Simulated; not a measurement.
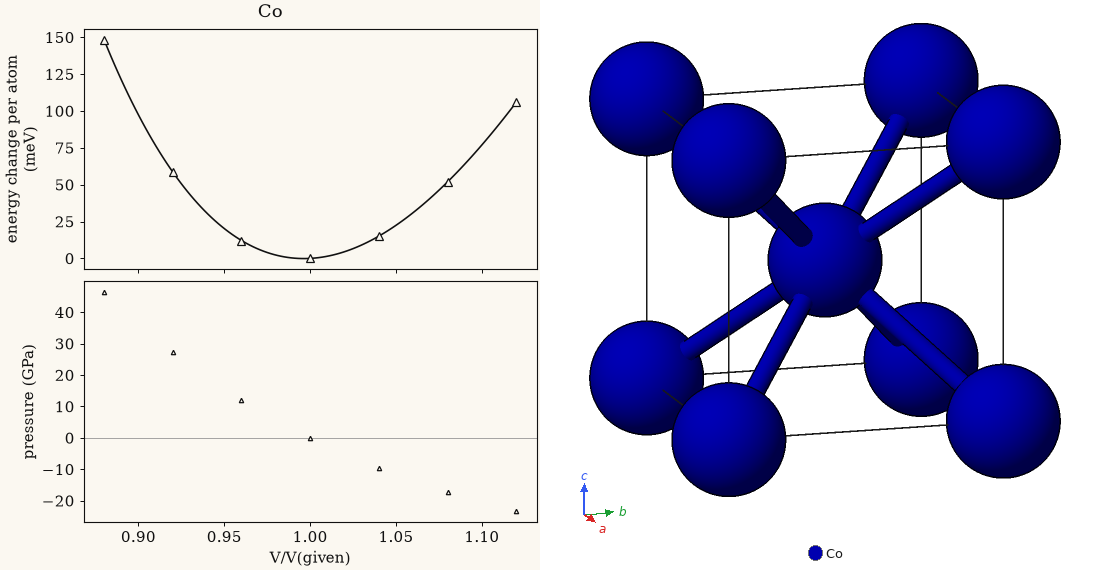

How it was computed, with an electronic-structure code: plane-wave DFT, scalar-relativistic PAW made under PBE with cores redone for the functional, no dispersion; the given relaxed cell is scaled uniformly, energy at zero smearing counts from the unscaled cell, pressure at the given Fermi-Dirac smearing is positive in compression. Level: PBEsol, no spin polarisation.

- wave cutoff: 420 eV
- smearing width: 0.1 eV
- k mesh: 26×26×26

Cell as given: a = 2.361 Å, b = 2.361 Å, c = 2.361 Å, α = 109.47°, β = 109.47°, γ = 109.47°; 1 atom.

Caption: Energy change per atom and pressure against V/V(given) for Co, space group Im-3m (No. 229). The conventional cell is drawn beside the plot.

V(given) is 10.13 Å³/atom.

A third-order Birch–Murnaghan fit gives V0 = 10.10 Å³/atom, B0 = 273 GPa and B′ = 4.7. The energy change per atom is 148 meV at V/V(given) 0.88 and 106 meV at 1.12; the lowest computed point is at V/V(given) 1.00 (0 meV), in a single well. The pressure falls from 46.36 GPa at V/V(given) 0.88 to −23.26 GPa at 1.12, and changes sign near 1.00.

Note: held non-magnetic: a magnetic state may lie lower.

Timing: 7 timed runs behind this (PBEsol equation of state) needed 2.5 to 3.7 s of wall time each (median 2.9 s), on 2 threads (processor not recorded). The program was a development build.
